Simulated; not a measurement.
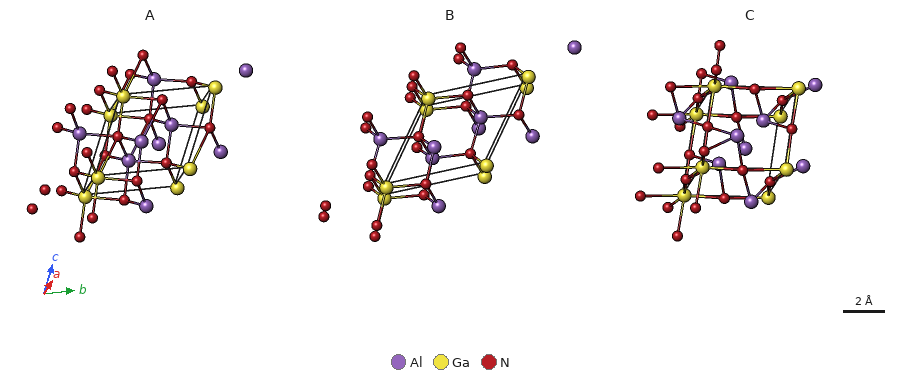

3 geometries from one relaxation of crystalline Al$_{2}$GaN$_{3}$ (built on the Li2GaCu3-166 type type), in shuffled order. Style: ball-and-stick. Shown: the cell of the calculation, from a free direction.

Case: shaken.

Method: DFT, PBEsol, plane waves, PAW. (plane-wave cutoff 420 eV; k-point mesh 4 × 4 × 4; occupations fermi dirac; smearing width 0.05 eV; no spin polarisation; cell and atoms relaxed; force threshold 0.01 eV/Å; at most 120 steps)

Put them in the order of the run, from the start to the converged end.

Answer. C, A, B. They are steps 0, 9, 28, at +1351 meV per atom, +359 meV per atom relative to the last. The largest moves relative to the cell, 0.95 Å, are those of N atoms. Largest moves by element: N 0.95 Å, Al 0.42 Å, Ga 0.24 Å. The volume changes by −5.6 %, with a 4.023 → 3.130 Å (−22.2 %), b 4.175 → 5.411 Å (+29.6 %), c 4.176 → 5.411 Å (+29.6 %), α 81.7° → 48.1°, β 82.1° → 106.8°, γ 83.9° → 106.8°. Among the contacts that change: Al–N 1.719 → 3.673 Å, Ga–N 2.081 → 3.626 Å, Al–N 2.144 → 3.673 Å, Ga–N 2.206 → 3.626 Å. New near contacts form: Al–N (2.76 → 1.89 Å), Al–N (2.96 → 1.90 Å), Al–N (3.01 → 1.90 Å), Al–N (3.03 → 1.89 Å). Near contacts open: Al–N (1.72 → 3.67 Å), Al–N (2.14 → 3.67 Å), Ga–N (2.08 → 3.63 Å), Ga–N (2.21 → 3.63 Å). Among the angles between lasting bonds that change: Al–N–Al 176.1° → 110.4°, Al–N–Al 172.5° → 110.4°, N–Ga–N 157.6° → 107.1°. The space group (tolerance 0.01 Å) goes from P1 (No. 1) to Imm2 (No. 44). Over 24 accepted moves (28 points after the start) the energy falls by 1351 meV per atom. The largest force component goes from 3.7 to 0.0006 eV/Å. Pressure: 0.05 GPa at the start and 0.01 GPa at the end. At 4 points the geometry stayed and the basis and grid were re-selected for the new cell (energy shift of 112 meV per atom at most each time).

Time and hardware: the PBEsol relaxation behind this (6 atoms in its input) took 1.9 min on 2 threads of Arm Neoverse V1, with a peak memory of 0.41 GiB. The command was `dft run input.yaml --threads 2 --pin off --max-ram 2211MiB --backend cpu --events-out ev --progress --plain --runs-dir out`. The host was shared, so the time is rough. The program was a development build.
